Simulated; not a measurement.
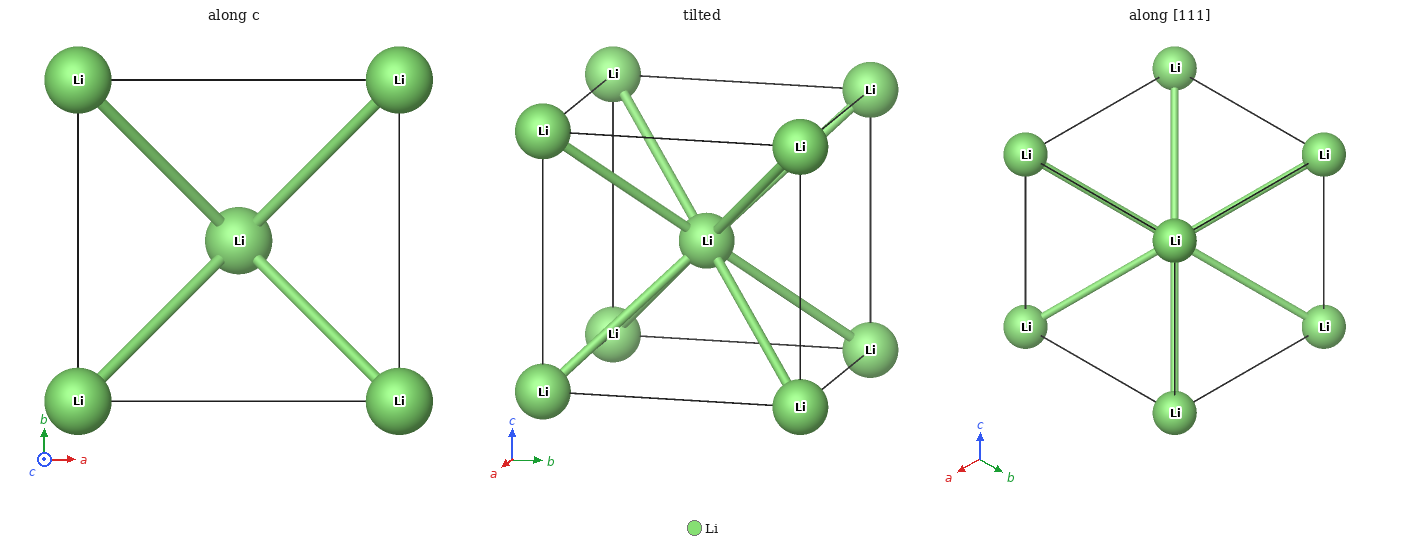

The image is a ball-and-stick drawing of a crystal, viewed along the c axis, slightly off an axis and along [111]. Atoms at the boundary of the conventional unit cell (the box) are drawn once for each face, edge or corner they touch.

Treated as bonds: Li–Li up to 3.12 Å (cut-off distances).

Question: Count the atoms in the cell.

Answer: 2 (lithium), counting shared atoms by their share.

Question: To which lattice type does it belong?

Answer: Body-centred cubic.

Question: Space group?

Answer: Im-3m (No. 229), with Li on 2a.

Question: Which textbook structure type do you recognise?

Answer: Body-centred cubic (W type).

Question: Which atoms are bonded to Li?

Answer: Eight Li in a cubic arrangement.

The structure comes from the standard structure of this element. The cell was then set to another volume. It went into a calculation with the program.

Time and hardware: a run of the PBE single point behind this took 1.4 s of wall time on 2 threads (processor not recorded). The program was a development build.
